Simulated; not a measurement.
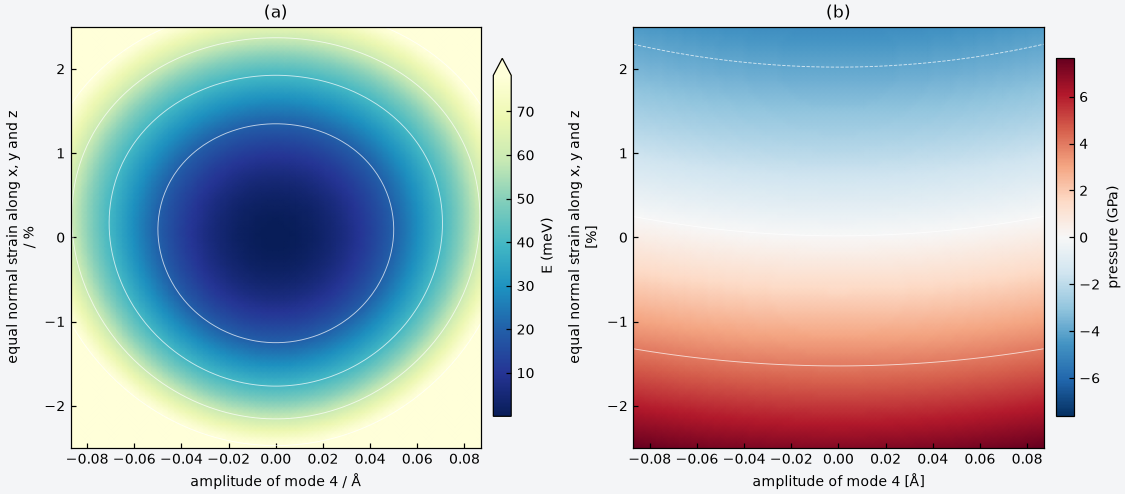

LaSe (Fm-3m, No. 225; 2 atoms in the cell). The energy is mapped over a normal mode and a strain (zone-centre modes of the 2-atom cell of this scan) (x, y and z along the cube axes). The first coordinate is: amplitude of mode 4 (188 cm⁻¹), largest displacement in the unstrained cell; the second: equal normal strain along x, y and z. Nothing is relaxed (the pattern is fixed in fractional coordinates). The grid has 11 × 7 points; 42 points were computed and 35 follow by symmetry. Points are written as (first, second). All energies are given in meV per cell relative to the lowest grid point. Level of theory: DFT PBEsol, scalar-relativistic, plane waves, PAW. Settings: cutoff 420 eV, k-mesh 14×14×14, gaussian smearing 0.15 eV, no spin polarisation.

Panel (a) is the energy; panel (b) is the computed pressure, in GPa.

In the figure: a smooth colour map with a few white contour lines, one colour for all values above the top of the scale. Between grid points the surface is interpolated.

How does the pressure vary over the map, and what is it at the lowest grid point?

Answer. It runs from −4.8 GPa at (0.000 Å, 2.50 %) to 7.6 GPa at (−0.087 Å, −2.50 %). At the lowest grid point, (0.000 Å, 0.00 %), it is 0.0 GPa.

| second ↓, first → | −0.087 | −0.070 | −0.052 | −0.035 | −0.017 | 0.000 | 0.017 | 0.035 | 0.052 | 0.070 | 0.087 |
| --- | --- | --- | --- | --- | --- | --- | --- | --- | --- | --- | --- |
| 2.50 | −4.3 | −4.5 | −4.6 | −4.7 | −4.8 | −4.8 | −4.8 | −4.7 | −4.6 | −4.5 | −4.3 |
| 1.67 | −2.9 | −3.1 | −3.2 | −3.3 | −3.4 | −3.4 | −3.4 | −3.3 | −3.2 | −3.1 | −2.9 |
| 0.83 | −1.3 | −1.4 | −1.6 | −1.7 | −1.7 | −1.8 | −1.7 | −1.7 | −1.6 | −1.4 | −1.3 |
| 0.00 | 0.6 | 0.4 | 0.2 | 0.1 | 0.1 | 0.0 | 0.1 | 0.1 | 0.2 | 0.4 | 0.6 |
| −0.83 | 2.6 | 2.4 | 2.3 | 2.2 | 2.1 | 2.1 | 2.1 | 2.2 | 2.3 | 2.4 | 2.6 |
| −1.67 | 5.0 | 4.8 | 4.6 | 4.5 | 4.4 | 4.4 | 4.4 | 4.5 | 4.6 | 4.8 | 5.0 |
| −2.50 | 7.6 | 7.4 | 7.2 | 7.1 | 7.0 | 7.0 | 7.0 | 7.1 | 7.2 | 7.4 | 7.6 |

Run time: a run of the calculation behind this (2 atoms in its input) took 7.5 min on 2 threads of Arm Neoverse V1. The command was `dft run input.yaml --threads 2 --pin off --max-ram 5120MiB --backend cpu --events-out ev --progress --plain --runs-dir out`. The host was shared, and the program was a development build.
